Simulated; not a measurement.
## Geometry relaxation of Ta (part 1 of 3)

The run: geometry relaxation of Ta (3 atoms in the cell). Method and program: DFT, LDA, PAW with the program's default frozen-core files, scalar-relativistic, no spin polarisation.

The structure was built on a prototype by a generator; it need not be a known phase. Its volume is 0.92 times that of the source entry. It belongs to a series of runs on one base structure; here: omega relaxed under pressure, PAW files.

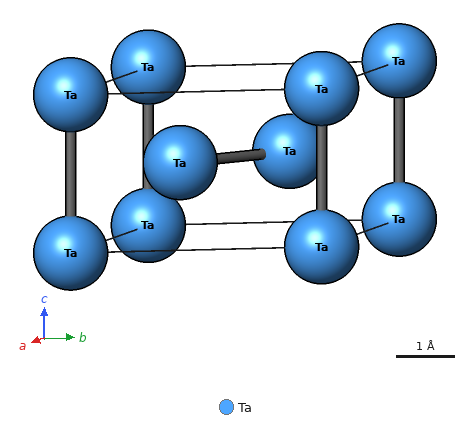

*The input geometry (ball-and-stick view of the cell of the calculation, seen slightly off an axis). An atom can appear more than once, as a periodic image.*

The input:
```yaml
crystal:
  lattice:
    - [4.5026799414, 0.0, 0.0]
    - [-2.2513399707, 3.8994352144, 0.0]
    - [0.0, 0.0, 2.7916615637]
  atoms:
    - { symbol: Ta, position: [0.0, 0.0, 0.0] }
    - { symbol: Ta, position: [0.3333333333, 0.6666666667, 0.5] }
    - { symbol: Ta, position: [0.6666666667, 0.3333333333, 0.5] }
kpoints:
  mp_grid: { grid: [8, 8, 11] }
scf:
  occupations: { method: fermi_dirac, width: 0.08 }
hamiltonian:
  xc: lda
  pseudopotentials: { kind: paw }
output:
  forces: true
  stress: true
  eigenvalues: true
  write_density: true
  write_potential: true
  elf: true
  volumetric_format: npy
relax:
  f_tol: 0.005
  max_steps: 40
  cell: { p_target: 21.0, stress_tol: 0.03 }
```

Machine: 1 thread of Arm Neoverse V1, 24 GiB of memory available, shared host.

Command:
```bash
dft run input.yaml --threads 1 --pin off --max-ram 3584MiB --backend cpu --events-out ev --progress --plain --runs-dir out
```

Log:
```
Engine: dft, aarch64-unknown-linux-gnu
Pseudopotentials: kind: paw
Pseudopotential: Ta, paw, valence charge 13, recommended cutoff 420 eV (normal), Ta.paw
Functional definition: SPW92
  exchange = slater_x
  correlation = pw_c
Crystal: 3 atoms, lattice volume = 49.016 Å³
Basis set: ecut = 420 eV, 939 PW (Γ)
Bands: 24, of which v1, the nominal top of the filled ones, is band 20 counted from 1 (19 counted from 0)
Symmetry: 24 space group operations
Space group: P6/mmm (ITA 191), of the structure as read, at distance tolerance 3.7e-5 Å
k-points: 60 of 704
Non-local potential: Ta, projectors of the file, l = 0: 3, l = 1: 2, l = 2: 2, l = 3: 1
PAW form: soft (Blöchl's): semilocal exchange-correlation on the pseudo side does not see the compensation charge
PAW frozen core: Ta, regenerated for the run's functional, and the local potential with it (the file was generated under x = pbe(κ = 0.804, μ = 0.2195149727645171), c = pbe(β = 0.06672455060314922))
PAW one-centre angular grid: Ta, 590 points (default); XC on 64 Gauss nodes
Initial density: superposition of atomic densities (neutral atoms: chi_scale 0, normalization atom), corrected by the library's trained network
Initial wavefunctions: pseudopotential atomic-orbital guess
Functional: x = slater, c = lda
SCF iter   1: F=—  HF=-29046.661188 eV  |F-HF|=—  |Δ(HF+E_count)|=         —  Δρ=1.65e-2  dr2=2.36e-1  ethr=1.77e-3  ⟨swp⟩=5.0  Hψ=6029  notcnv=0
preconditioner: auto → none  [metal: Δε(μ)=0.026 eV  Ē_g=4.395 eV  σ=0.080 eV  W_gap=0.08  n_scr=8 (ndim 8)  ℏωp=20.5 eV  f_vac=0.000  D(μ)=2.63/eV (n_scr^D=26)  sad-step TF]
SCF iter   2: F=—  HF=-29046.640863 eV  |F-HF|=—  |Δ(HF+E_count)|=   2.03e-2  Δρ=1.11e-2  dr2=1.30e-1  ethr=6.04e-4  ⟨swp⟩=1.0  Hψ=1920  notcnv=0
SCF iter   3: F=—  HF=-29046.618885 eV  |F-HF|=—  |Δ(HF+E_count)|=   2.20e-2  Δρ=1.75e-3  dr2=1.31e-3  ethr=3.33e-4  ⟨swp⟩=2.0  Hψ=2078  notcnv=0
SCF iter   4: F=—  HF=-29046.618629 eV  |F-HF|=—  |Δ(HF+E_count)|=   2.56e-4  Δρ=3.85e-4  dr2=1.19e-4  ethr=3.35e-6  ⟨swp⟩=2.0  Hψ=1889  notcnv=0
SCF iter   5: F=—  HF=-29046.618605 eV  |F-HF|=—  |Δ(HF+E_count)|=   2.42e-5  Δρ=8.64e-5  dr2=4.93e-6  ethr=3.06e-7  ⟨swp⟩=2.3  Hψ=1948  notcnv=0
SCF iter   6: F=—  HF=-29046.618607 eV  |F-HF|=—  |Δ(HF+E_count)|=   2.29e-6  Δρ=1.37e-5  dr2=7.26e-8  ethr=2.56e-10  ⟨swp⟩=7.5  Hψ=9932  notcnv=0
SCF iter   7: F=-29046.618607 eV  HF=-29046.618607 eV  |F-HF|=4.00e-11  |Δ(HF+E_count)|=   1.73e-9  Δρ=3.21e-6  dr2=1.83e-9  ethr=1.86e-10  ⟨swp⟩=6.4  Hψ=8354  notcnv=0
SCF 1 converged in 7 iterations: F = -29046.618607 eV  dr2 = 1.83e-9
  greatest PAW one-centre occupation: 1.000 electrons in one spin orbital (limit 2), on the Ta atom at site 2 (counted from 0), in its partial waves of l = 0
relax step   1: F+E_penalty+E_count = -29046.61860712 eV  Δ(F+E_penalty+E_count) = +0.000e0 eV  max|allowed force component| = 2.344e-16 eV/Å  Δτ_max = 0.0000 Å  P = +17.317 GPa  Ω = 49.016 Å³  (7 SCF iters, dr2 threshold 1.00e-7 eV, accepted)
Crystal: 3 atoms, lattice volume = 47.827 Å³
Initial density: handed on by an earlier stage of this run
Initial wavefunctions: those handed on with the density
iter 1 solved again at ethr=1.63e-4 eV; its pass at ethr=3.10e-3 eV (dr2=6.35e-2 eV) is discarded
SCF iter   1: F=—  HF=-29046.798043 eV  |F-HF|=—  |Δ(HF+E_count)|=         —  Δρ=1.12e-2  dr2=6.43e-2  ethr=1.63e-4  ⟨swp⟩=1.0  Hψ=9326  notcnv=0
preconditioner: auto → none  [metal: Δε(μ)=0.054 eV  Ē_g=4.591 eV  σ=0.080 eV  W_gap=0.17  n_scr=8 (ndim 8)  ℏωp=20.8 eV  f_vac=0.000  D(μ)=2.07/eV (n_scr^D=14)]
SCF iter   2: F=—  HF=-29046.776652 eV  |F-HF|=—  |Δ(HF+E_count)|=   2.14e-2  Δρ=2.97e-3  dr2=2.58e-3  ethr=1.63e-4  ⟨swp⟩=2.2  Hψ=1838  notcnv=0
SCF iter   3: F=—  HF=-29046.775937 eV  |F-HF|=—  |Δ(HF+E_count)|=   7.15e-4  Δρ=6.69e-4  dr2=6.74e-5  ethr=6.61e-6  ⟨swp⟩=2.5  Hψ=2277  notcnv=0
SCF iter   4: F=—  HF=-29046.775941 eV  |F-HF|=—  |Δ(HF+E_count)|=   3.64e-6  Δρ=9.05e-5  dr2=3.31e-6  ethr=1.73e-7  ⟨swp⟩=1.8  Hψ=1925  notcnv=0
iter 5 did not close the SCF: its close was put off for the readings that it lacked (scf_convergence_deferred on its scf_iter line)
SCF iter   5: F=-29046.775940 eV  HF=-29046.775940 eV  |F-HF|=4.37e-8  |Δ(HF+E_count)|=   3.60e-7  Δρ=1.25e-5  dr2=7.38e-8  ethr=8.48e-9  ⟨swp⟩=2.0  Hψ=1852  notcnv=0
SCF iter   6: F=-29046.775940 eV  HF=-29046.775940 eV  |F-HF|=2.91e-11  |Δ(HF+E_count)|=   1.19e-8  Δρ=3.25e-6  dr2=1.80e-9  ethr=1.89e-10  ⟨swp⟩=6.3  Hψ=8801  notcnv=0
the search or the solves at the SCF's close seem to have found levels that the self-consistency loop had missed (the run counts 1). By its estimate they hold under 1e-12 electrons; where the run keeps them, the occupations were computed again with them
SCF 2 converged in 6 iterations: F = -29046.775940 eV  dr2 = 1.80e-9
relax step   2: F+E_penalty+E_count = -29046.77594013 eV  Δ(F+E_penalty+E_count) = -1.573e-1 eV  max|allowed force component| = 2.961e-16 eV/Å  Δτ_max = 0.0000 Å  P = +23.229 GPa  Ω = 47.827 Å³  energy of the carried Pulay correction = +3.731e-4 eV  (6 SCF iters, dr2 threshold 3.00e-7 eV, accepted)
Crystal: 3 atoms, lattice volume = 49.550 Å³
Basis set: ecut = 420 eV, 951 PW (Γ)
iter 1 solved again at ethr=1.53e-4 eV; its pass at ethr=3.10e-3 eV (dr2=5.95e-2 eV) is discarded
SCF iter   1: F=—  HF=-29046.977790 eV  |F-HF|=—  |Δ(HF+E_count)|=         —  Δρ=1.05e-2  dr2=6.01e-2  ethr=1.53e-4  ⟨swp⟩=1.0  Hψ=9309  notcnv=0
preconditioner: auto → none  [metal: Δε(μ)=0.028 eV  Ē_g=4.568 eV  σ=0.080 eV  W_gap=0.09  n_scr=8 (ndim 8)  ℏωp=20.4 eV  f_vac=0.000  D(μ)=2.76/eV (n_scr^D=32)]
SCF iter   2: F=—  HF=-29046.956473 eV  |F-HF|=—  |Δ(HF+E_count)|=   2.13e-2  Δρ=2.38e-3  dr2=1.51e-3  ethr=1.53e-4  ⟨swp⟩=2.2  Hψ=1980  notcnv=0
SCF iter   3: F=—  HF=-29046.956102 eV  |F-HF|=—  |Δ(HF+E_count)|=   3.71e-4  Δρ=7.64e-4  dr2=9.96e-5  ethr=3.87e-6  ⟨swp⟩=2.5  Hψ=2341  notcnv=0
SCF iter   4: F=—  HF=-29046.956109 eV  |F-HF|=—  |Δ(HF+E_count)|=   6.50e-6  Δρ=2.32e-4  dr2=7.56e-6  ethr=2.55e-7  ⟨swp⟩=1.9  Hψ=1593  notcnv=0
iter 5 did not close the SCF: its close was put off for the readings that it lacked (scf_convergence_deferred on its scf_iter line)
SCF iter   5: F=-29046.956110 eV  HF=-29046.956110 eV  |F-HF|=2.70e-8  |Δ(HF+E_count)|=   1.45e-6  Δρ=1.95e-5  dr2=1.02e-7  ethr=1.94e-8  ⟨swp⟩=1.8  Hψ=1680  notcnv=0
SCF iter   6: F=-29046.956110 eV  HF=-29046.956110 eV  |F-HF|=6.77e-10  |Δ(HF+E_count)|=   2.62e-9  Δρ=3.79e-6  dr2=2.72e-9  ethr=2.61e-10  ⟨swp⟩=6.5  Hψ=9404  notcnv=0
SCF 3 converged in 6 iterations: F = -29046.956110 eV  dr2 = 2.72e-9
relax step   3: F+E_penalty+E_count = -29046.95610996 eV  Δ(F+E_penalty+E_count) = -1.802e-1 eV  max|allowed force component| = 1.480e-16 eV/Å  Δτ_max = 0.0000 Å  P = +14.524 GPa  Ω = 49.550 Å³  energy of the carried Pulay correction = -1.814e-4 eV  (6 SCF iters, dr2 threshold 3.00e-7 eV, rejected (line search))
Crystal: 3 atoms, lattice volume = 48.155 Å³
Basis set: ecut = 420 eV, 915 PW (Γ)
iter 1 solved again at ethr=3.57e-5 eV; its pass at ethr=3.10e-3 eV (dr2=1.39e-2 eV) is discarded
SCF iter   1: F=—  HF=-29046.874465 eV  |F-HF|=—  |Δ(HF+E_count)|=         —  Δρ=5.31e-3  dr2=1.47e-2  ethr=3.57e-5  ⟨swp⟩=1.6  Hψ=8467  notcnv=0
preconditioner: auto → none  [metal: Δε(μ)=0.065 eV  Ē_g=4.616 eV  σ=0.080 eV  W_gap=0.20  n_scr=8 (ndim 8)  ℏωp=20.7 eV  f_vac=0.000  D(μ)=2.26/eV (n_scr^D=26)]
SCF iter   2: F=—  HF=-29046.868975 eV  |F-HF|=—  |Δ(HF+E_count)|=   5.49e-3  Δρ=1.48e-3  dr2=6.42e-4  ethr=3.57e-5  ⟨swp⟩=2.1  Hψ=1863  notcnv=0
SCF iter   3: F=—  HF=-29046.868802 eV  |F-HF|=—  |Δ(HF+E_count)|=   1.73e-4  Δρ=3.72e-4  dr2=1.95e-5  ethr=1.65e-6  ⟨swp⟩=2.7  Hψ=2372  notcnv=0
SCF iter   4: F=—  HF=-29046.868810 eV  |F-HF|=—  |Δ(HF+E_count)|=   7.88e-6  Δρ=1.05e-4  dr2=1.59e-6  ethr=5.00e-8  ⟨swp⟩=2.1  Hψ=1908  notcnv=0
SCF iter   5: F=—  HF=-29046.868809 eV  |F-HF|=—  |Δ(HF+E_count)|=   1.06e-6  Δρ=8.51e-6  dr2=2.30e-8  ethr=4.08e-9  ⟨swp⟩=1.8  Hψ=1634  notcnv=0
SCF iter   6: F=—  HF=-29046.868809 eV  |F-HF|=—  |Δ(HF+E_count)|=  5.93e-10  Δρ=1.79e-6  dr2=6.44e-10  ethr=5.89e-11  ⟨swp⟩=2.1  Hψ=2086  notcnv=0
SCF iter   7: F=-29046.868809 eV  HF=-29046.868809 eV  |F-HF|=1.46e-11  |Δ(HF+E_count)|=  7.28e-11  Δρ=1.67e-7  dr2=8.89e-12  ethr=1.00e-12  ⟨swp⟩=4.5  Hψ=7462  notcnv=0
SCF 4 converged in 7 iterations: F = -29046.868809 eV  dr2 = 8.89e-12
relax step   4: F+E_penalty+E_count = -29046.86880885 eV  Δ(F+E_penalty+E_count) = -9.287e-2 eV  max|allowed force component| = 7.401e-17 eV/Å  Δτ_max = 0.0000 Å  P = +21.424 GPa  Ω = 48.155 Å³  energy of the carried Pulay correction = +2.640e-4 eV  (7 SCF iters, accepted)
Crystal: 3 atoms, lattice volume = 48.211 Å³
iter 1 solved again at ethr=3.01e-9 eV; its pass at ethr=3.10e-3 eV (dr2=1.17e-6 eV) is discarded
SCF iter   1: F=—  HF=-29046.876256 eV  |F-HF|=—  |Δ(HF+E_count)|=         —  Δρ=3.91e-5  dr2=6.90e-7  ethr=3.01e-9  ⟨swp⟩=3.0  Hψ=8456  notcnv=0
preconditioner: auto → none  [metal: Δε(μ)=0.010 eV  Ē_g=4.613 eV  σ=0.080 eV  W_gap=0.03  n_scr=8 (ndim 8)  ℏωp=20.7 eV  f_vac=0.000  D(μ)=2.37/eV (n_scr^D=26)]
iter 2 did not close the SCF: its close was put off for the readings that it lacked (scf_convergence_deferred on its scf_iter line)
SCF iter   2: F=-29046.876256 eV  HF=-29046.876256 eV  |F-HF|=1.13e-7  |Δ(HF+E_count)|=   2.03e-7  Δρ=1.49e-5  dr2=3.55e-8  ethr=1.77e-9  ⟨swp⟩=2.1  Hψ=1821  notcnv=0
iter 3 did not close the SCF: its close was put off for the readings that it lacked (scf_convergence_deferred on its scf_iter line)
SCF iter   3: F=-29046.876256 eV  HF=-29046.876256 eV  |F-HF|=6.82e-9  |Δ(HF+E_count)|=   1.12e-7  Δρ=3.37e-6  dr2=2.70e-9  ethr=9.10e-11  ⟨swp⟩=2.0  Hψ=2083  notcnv=0
iter 4 did not close the SCF: its close was put off for the readings that it lacked (scf_convergence_deferred on its scf_iter line)
SCF iter   4: F=-29046.876256 eV  HF=-29046.876256 eV  |F-HF|=1.09e-11  |Δ(HF+E_count)|=   8.01e-9  Δρ=4.21e-7  dr2=1.37e-10  ethr=6.94e-12  ⟨swp⟩=2.0  Hψ=1898  notcnv=0
iter 5 did not close the SCF: its close was put off for the readings that it lacked (scf_convergence_deferred on its scf_iter line)
SCF iter   5: F=-29046.876256 eV  HF=-29046.876256 eV  |F-HF|=2.55e-11  |Δ(HF+E_count)|=  9.09e-11  Δρ=8.31e-8  dr2=1.09e-12  ethr=1.00e-12  ⟨swp⟩=1.3  Hψ=1457  notcnv=0
SCF iter   6: F=-29046.876256 eV  HF=-29046.876256 eV  |F-HF|=3.64e-12  |Δ(HF+E_count)|=  1.09e-11  Δρ=1.25e-8  dr2=8.31e-14  ethr=1.00e-12  ⟨swp⟩=4.0  Hψ=5864  notcnv=0
SCF 5 converged in 6 iterations: F = -29046.876256 eV  dr2 = 8.31e-14
relax step   5: F+E_penalty+E_count = -29046.87625629 eV  Δ(F+E_penalty+E_count) = -7.447e-3 eV  max|allowed force component| = 1.480e-16 eV/Å  Δτ_max = 0.0000 Å  P = +21.092 GPa  Ω = 48.211 Å³  energy of the carried Pulay correction = +2.459e-4 eV  (6 SCF iters, dr2 threshold 3.00e-7 eV, accepted)
Crystal: 3 atoms, lattice volume = 48.227 Å³
iter 1 solved again at ethr=4.62e-10 eV; its pass at ethr=3.10e-3 eV (dr2=1.80e-7 eV) is discarded
SCF iter   1: F=—  HF=-29046.878329 eV  |F-HF|=—  |Δ(HF+E_count)|=         —  Δρ=2.18e-5  dr2=2.30e-7  ethr=4.62e-10  ⟨swp⟩=3.1  Hψ=8608  notcnv=0
preconditioner: auto → none  [metal: Δε(μ)=0.010 eV  Ē_g=4.611 eV  σ=0.080 eV  W_gap=0.03  n_scr=8 (ndim 8)  ℏωp=20.7 eV  f_vac=0.000  D(μ)=2.37/eV (n_scr^D=26)]
iter 2 did not close the SCF: its close was put off for the readings that it lacked (scf_convergence_deferred on its scf_iter line)
SCF iter   2: F=-29046.878329 eV  HF=-29046.878329 eV  |F-HF|=7.32e-9  |Δ(HF+E_count)|=   5.27e-8  Δρ=6.22e-6  dr2=9.72e-9  ethr=4.62e-10  ⟨swp⟩=2.2  Hψ=2022  notcnv=0
iter 3 did not close the SCF: its close was put off for the readings that it lacked (scf_convergence_deferred on its scf_iter line)
SCF iter   3: F=-29046.878329 eV  HF=-29046.878329 eV  |F-HF|=1.23e-9  |Δ(HF+E_count)|=   8.00e-9  Δρ=1.61e-6  dr2=3.15e-10  ethr=2.49e-11  ⟨swp⟩=2.1  Hψ=1909  notcnv=0
iter 4 did not close the SCF: its close was put off for the readings that it lacked (scf_convergence_deferred on its scf_iter line)
SCF iter   4: F=-29046.878329 eV  HF=-29046.878329 eV  |F-HF|=4.73e-11  |Δ(HF+E_count)|=   1.32e-9  Δρ=2.18e-7  dr2=5.34e-11  ethr=1.00e-12  ⟨swp⟩=2.2  Hψ=2124  notcnv=0
iter 5 did not close the SCF: its close was put off for the readings that it lacked (scf_convergence_deferred on its scf_iter line)
SCF iter   5: F=-29046.878329 eV  HF=-29046.878329 eV  |F-HF|=1.09e-11  |Δ(HF+E_count)|=  1.46e-11  Δρ=3.47e-8  dr2=2.66e-13  ethr=1.00e-12  ⟨swp⟩=1.0  Hψ=1442  notcnv=0
SCF iter   6: F=-29046.878329 eV  HF=-29046.878329 eV  |F-HF|=3.64e-12  |Δ(HF+E_count)|=  3.64e-12  Δρ=7.96e-9  dr2=4.53e-14  ethr=1.00e-12  ⟨swp⟩=4.0  Hψ=5557  notcnv=0
SCF 6 converged in 6 iterations: F = -29046.878329 eV  dr2 = 4.53e-14
relax step   6: F+E_penalty+E_count = -29046.87832932 eV  Δ(F+E_penalty+E_count) = -2.073e-3 eV  max|allowed force component| = 1.110e-16 eV/Å  Δτ_max = 0.0000 Å  P = +20.996 GPa  Ω = 48.227 Å³  energy of the carried Pulay correction = +2.409e-4 eV  (6 SCF iters, accepted)
Initial wavefunctions: pseudopotential atomic-orbital guess (no wavefunctions were taken with the density)
iter 1 solved again at ethr=2.27e-8 eV; its pass at ethr=3.10e-3 eV (dr2=8.86e-6 eV) is discarded
SCF iter   1: F=—  HF=-29046.878619 eV  |F-HF|=—  |Δ(HF+E_count)|=         —  Δρ=3.26e-4  dr2=1.26e-6  ethr=2.27e-8  ⟨swp⟩=3.2  Hψ=10159  notcnv=0
SCF iter   2: F=—  HF=-29046.878633 eV  |F-HF|=—  |Δ(HF+E_count)|=   1.39e-5  Δρ=1.63e-4  dr2=3.12e-7  ethr=3.24e-9  ⟨swp⟩=1.0  Hψ=1440  notcnv=0
SCF iter   3: F=—  HF=-29046.878637 eV  |F-HF|=—  |Δ(HF+E_count)|=   4.40e-6  Δρ=1.11e-6  dr2=2.93e-10  ethr=7.99e-10  ⟨swp⟩=1.0  Hψ=1440  notcnv=0
SCF iter   4: F=—  HF=-29046.878637 eV  |F-HF|=—  |Δ(HF+E_count)|=  1.02e-10  Δρ=2.34e-7  dr2=1.42e-11  ethr=1.00e-12  ⟨swp⟩=2.2  Hψ=2575  notcnv=0
iter 5 did not close the SCF: its close was put off for the readings that it lacked (scf_convergence_deferred on its scf_iter line)
SCF iter   5: F=-29046.878637 eV  HF=-29046.878637 eV  |F-HF|=1.09e-11  |Δ(HF+E_count)|=    0.00e0  Δρ=4.82e-8  dr2=7.16e-13  ethr=1.00e-12  ⟨swp⟩=1.0  Hψ=1440  notcnv=0
iter 6 did not close the SCF: its close was put off for the readings that it lacked (scf_convergence_deferred on its scf_iter line)
SCF iter   6: F=-29046.878637 eV  HF=-29046.878637 eV  |F-HF|=0.00e0  |Δ(HF+E_count)|=    0.00e0  Δρ=8.85e-9  dr2=2.21e-14  ethr=1.00e-12  ⟨swp⟩=1.0  Hψ=1440  notcnv=0
iter 7 did not close the SCF: its close was put off for the readings that it lacked (scf_convergence_deferred on its scf_iter line)
SCF iter   7: F=-29046.878637 eV  HF=-29046.878637 eV  |F-HF|=1.09e-11  |Δ(HF+E_count)|=  3.64e-12  Δρ=1.93e-9  dr2=1.61e-15  ethr=1.00e-12  ⟨swp⟩=1.0  Hψ=1440  notcnv=0
iter 8 did not close the SCF: its close was put off for the readings that it lacked (scf_convergence_deferred on its scf_iter line)
SCF iter   8: F=-29046.878637 eV  HF=-29046.878637 eV  |F-HF|=1.09e-11  |Δ(HF+E_count)|=  7.28e-12  Δρ=5.52e-10  dr2=1.11e-16  ethr=1.00e-12  ⟨swp⟩=1.0  Hψ=1440  notcnv=0
SCF iter   9: F=-29046.878637 eV  HF=-29046.878637 eV  |F-HF|=1.09e-11  |Δ(HF+E_count)|=  3.64e-12  Δρ=1.63e-10  dr2=6.68e-18  ethr=1.00e-12  ⟨swp⟩=1.9  Hψ=3462  notcnv=0
SCF 7 converged in 9 iterations: F = -29046.878637 eV  dr2 = 6.68e-18
relax step   7: F+E_penalty+E_count = -29046.87863731 eV  Δ(F+E_penalty+E_count) = -3.080e-4 eV  max|allowed force component| = 1.110e-16 eV/Å  Δτ_max = 0.0000 Å  P = +21.002 GPa  Ω = 48.227 Å³  stress off target by 3.32e-2 GPa  SCF on the basis re-selected at this cell (its energy is not comparable with the rows above)  (9 SCF iters)
basis re-selected at this cell: Δ(F+E_penalty+E_count) = -3.080e-4 eV, ΔP = +0.005 GPa vs the last step (what re-selecting the basis moved, of the pressure what is left beyond the Pulay correction that the steps carried, after the strain that the cell walked since its last selection, with what the two solves' SCF thresholds leave and, on support functions, any second-order correction that the steps lacked; it is no measure of the basis error at this ecutwfc). The dense FFT grid was sized anew with the basis: this SCF ran on 32×32×18 points, the steps before it on 32×32×20, so part of this shift can come from that change (see relax.cell in the input reference). This SCF's stress stands 3.32e-2 GPa from its target on what of the cell is left free (relax.cell.stress_tol is 3.00e-2 GPa) and its largest allowed force component is 1.11e-16 eV/Å (relax.f_tol is 5.00e-3 eV/Å): not within both, so this SCF does not close the relaxation
Crystal: 3 atoms, lattice volume = 48.228 Å³
iter 1 solved again at ethr=1.60e-10 eV; its pass at ethr=3.10e-3 eV (dr2=6.25e-8 eV) is discarded
```

Time and hardware: the run behind this (3 atoms in its input) took 45 s on one thread of Arm Neoverse V1. The machine was shared, so the time is rough. The program was a development build.
